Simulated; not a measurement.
# Zn₃CdS₄: what the fields show

Input

```
crystal:
  lattice:
    - [-2.7841662, 2.7841662, 5.5440774]
    - [2.7841662, -2.7841662, 5.5440774]
    - [2.7841662, 2.7841662, -5.5440774]
  atoms:
    - { symbol: Zn, position: [0.75, 0.25, 0.5] }
    - { symbol: Zn, position: [0.5, 0.5, 0.0] }
    - { symbol: Zn, position: [0.25, 0.75, 0.5] }
    - { symbol: Cd, position: [0.0, 0.0, 0.0] }
    - { symbol: S, position: [0.86671, 0.395925, 0.0] }
    - { symbol: S, position: [0.604075, 0.604075, 0.470785] }
    - { symbol: S, position: [0.395925, 0.86671, 0.0] }
    - { symbol: S, position: [0.13329, 0.13329, 0.529215] }
basis:
  ecutwfc: 420
kpoints:
  mp_grid: { grid: [8, 8, 8] }
hamiltonian:
  xc: pbe
scf:
  occupations: { method: gaussian, width: 0.02 }
output:
  forces: true
  stress: true
  eigenvalues: true
  write_density: true
  write_potential: true
  elf: true
  volumetric_format: npy
relax:
  adjacent_minimum: "off"
  f_tol: 0.01
  max_steps: 80
  cell: { stress_tol: 0.05 }
```

Command:

```sh
dft run input.yaml --threads 4 --pin off --max-ram 8192MiB --backend cpu --events-out ev --progress --plain --runs-dir out
```

Below, planes, directions and counts refer to the conventional cell (a = 5.57 Å, b = 5.57 Å, c = 11.09 Å, α = 90.00°, β = 90.00°, γ = 90.00°).

Space group I-42m; a structure generated by program, which may or may not match a known phase.

Computed with an electronic-structure code, DFT PBE, scalar-relativistic, plane waves, PAW.

Core electrons are frozen (PAW), and the valence fields are smoothed inside the atomic spheres.

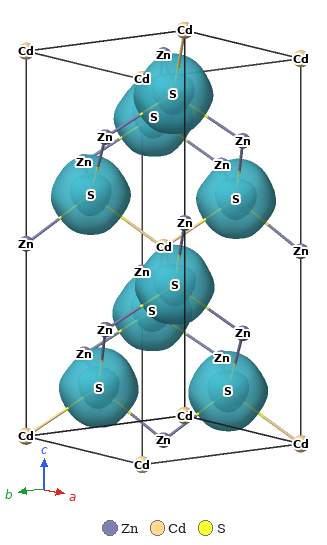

Figure 1. Isosurface of the ELF at 0.75 (cyan), seen at an oblique angle. Only the valence region is drawn (cores and ρ < 0.01 e/Å³ removed). Sticks mark near contacts.

**Identify the bonds, lone pairs and shells in this picture.**

At this value the surface marks out eight regions wrapped around S (the valence shell of each), counted in one cell of 16 atoms. Any copies at cell faces, edges or corners count once. Profiles from the grid: Zn–S (2.36 Å): the ELF peaks at about 0.90 in the valence shell of S, 0.9 Å from its nucleus, and is about 0.55 at the midpoint. Cd–S (2.54 Å): the ELF peaks at about 0.90 in the valence shell of S, 0.8 Å from its nucleus, and is about 0.35 at the midpoint.

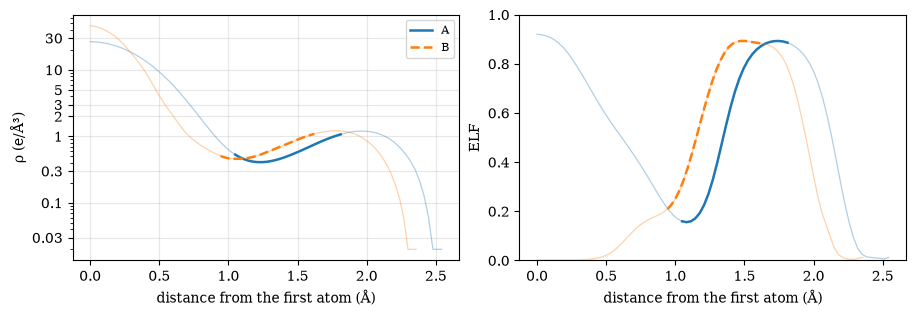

Figure 2. Valence pseudo-density and electron localisation function along straight lines between neighbouring atoms. Thin, pale parts lie inside the atomic spheres.

**Which curve belongs to which contact (Cd–S and Zn–S)? The first atom named is at distance zero.**

Curve A: Cd–S (2.54 Å): ρ at the midpoint is about 0.41 e/Å³; the ELF peaks at about 0.90 in the valence shell of S, 0.8 Å from its nucleus, and is about 0.35 at the midpoint. Curve B: Zn–S (2.36 Å): the density is about 0.49 e/Å³ at the midpoint; the ELF peaks at about 0.90 in the valence shell of S, 0.9 Å from its nucleus, and is about 0.55 at the midpoint.

**Does the calculation give a band gap?**

It is gapped, with a Kohn–Sham gap of 1.7 eV on the k-point mesh (the band edges may lie off the mesh, which would make the gap smaller).

Time and hardware: the PBE cell relaxation behind this (8 atoms in its input) took 19 s of wall time on 4 threads of Intel Xeon Platinum 8375C (Ice Lake), with a peak memory of 0.83 GiB. The host was shared, and the program was a development build.
